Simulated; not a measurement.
System: ZrB₂.

Computed with an electronic-structure code: a formula put on the sites of a structure type, uncorrected energy per atom over the elements' standard states (H N O F Cl as gases), plane-wave PAW DFT, cell and atoms relaxed at 0 K and 0 GPa, spin start parallel or as listed, metals to 4 meV/atom. Level: PBE, no spin polarisation.

wave cutoff 420 eV.

The names give the starting types; a cell can relax into another structure.

Predict the formation energy of each starting structure type. The cases: Cr2B type; B2Ru type; cadmium chloride type; MoSi2 (C11b); fluorite type; cadmium iodide type; cubic Laves (C15).

The lowest is cadmium iodide type, at −1.019 eV/atom; the next, cadmium chloride type, is 0.899 eV/atom higher. In rising order: cadmium iodide type (−1.019), cadmium chloride type (−0.120), B2Ru type (−0.096), MoSi2 (C11b) (0.080), cubic Laves (C15) (0.200), Cr2B type (0.300), fluorite type (0.781), in eV/atom. The volume per atom, in Å³, is 12.33 for Cr2B type, 11.95 for B2Ru type, 11.97 for cadmium chloride type, 12.63 for MoSi2 (C11b), 13.76 for fluorite type, 10.28 for cadmium iodide type and 10.47 for cubic Laves (C15). The final space group number is 123 for Cr2B type, 59 for B2Ru type, 166 for cadmium chloride type, 139 for MoSi2 (C11b), 225 for fluorite type, 191 for cadmium iodide type and 227 for cubic Laves (C15).

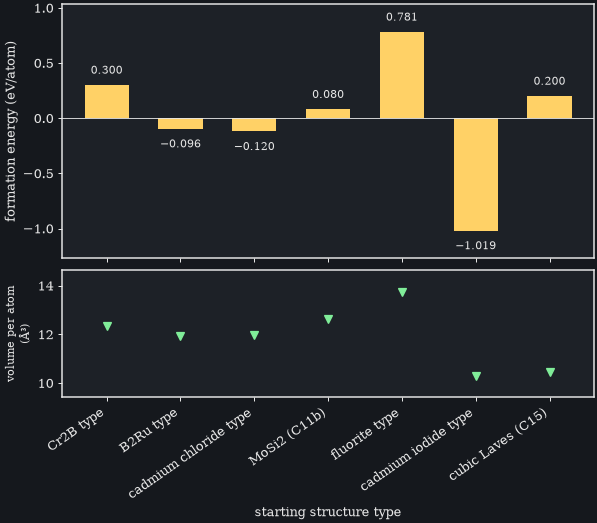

Run times: 7 timed runs behind this (PBE cell relaxation; inputs of 3 to 6 atoms) took 30 s to 4.7 min of wall time each (median 85 s), on one thread (processor not recorded). Launch command: `dft run input.yaml --threads 1 --pin off --max-ram 2560MiB --backend cpu --events-out ev --progress --plain --runs-dir out`. The program was a development build.
